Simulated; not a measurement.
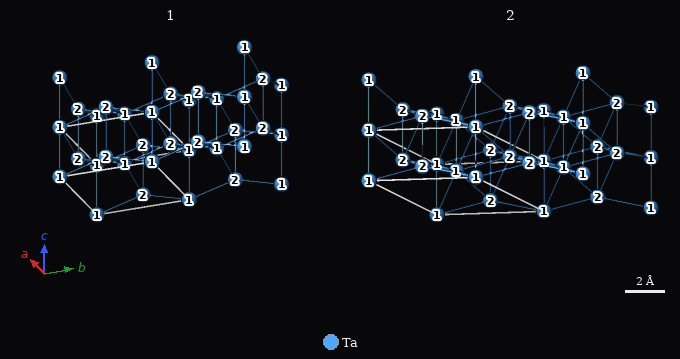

Two geometries of crystalline Ta (a generated structure, set up in I4_1/amd), drawn at one scale. One is the start of a relaxation, the other its converged end. The picture is a ball-and-stick view of the conventional cell (2 times the calculation's cell), repeated 1 × 2 × 2 with one cell outlined, seen from a free direction. Lengths and directions refer to the drawn axes.

These are results of an electronic-structure code, DFT, r2SCAN, plane waves (500 eV) with PAW, scalar-relativistic, not measurements. Set-up: plane-wave cutoff 500 eV; k-point mesh 13 × 13 × 9; occupations fermi dirac; smearing width 0.1 eV; no spin polarisation; cell and atoms relaxed; force threshold 0.01 eV/Å; at most 60 steps.

Which geometry has the lower energy?

Answer. Structure 2 is the relaxed one. Phase: beta-Sn type. The energy falls by 1.326 eV per cell of the calculation in 14 accepted moves (18 points after the start). Largest force component: 0.0021 eV/Å at the start, 0.00035 eV/Å at the end. The pressure goes from 3.21 to 0.00 GPa. The line search rejected the trial steps at points 1, 12 of the run, counted from 0. At 2 points the geometry stayed and the basis and grid were re-selected for the new cell (energy shift of 8.3 meV per cell of the calculation at most each time). No atom moves by more than 0.005 Å relative to the cell. The drawn cell changes as follows: a = b 5.179 → 5.589 Å (+7.9 %), c 2.828 → 2.878 Å (+1.8 %), γ 90.0° → 124.8°; the volume changes by −2.7 %. Some distances before and after: Ta1–Ta1 3.926 → 2.962 Å, Ta1–Ta2 2.685 → 2.887 Å, Ta1–Ta2 (another image) 3.347 → 3.530 Å, Ta1–Ta1 (another image) 2.828 → 2.878 Å. New near contacts form: Ta1–Ta1 (3.93 → 2.96 Å), Ta2–Ta2 (3.93 → 2.96 Å). Among the angles between lasting bonds that change: Ta2–Ta1–Ta2 94.0° → 126.7°, Ta2–Ta1–Ta2 94.0° → 61.8°. The space group (tolerance 0.01 Å) goes from I4_1/amd (No. 141) to Fddd (No. 70).

Timing: the r2SCAN relaxation behind this (2 atoms in its input) took 12 min of wall time on one thread of Intel Xeon Platinum 8259CL (Skylake/Cascade Lake). Command: `dft run input.yaml --threads 1 --pin off --max-ram 3584MiB --backend cpu --events-out ev --progress --plain --runs-dir out`. The host was shared, and the program was a development build.
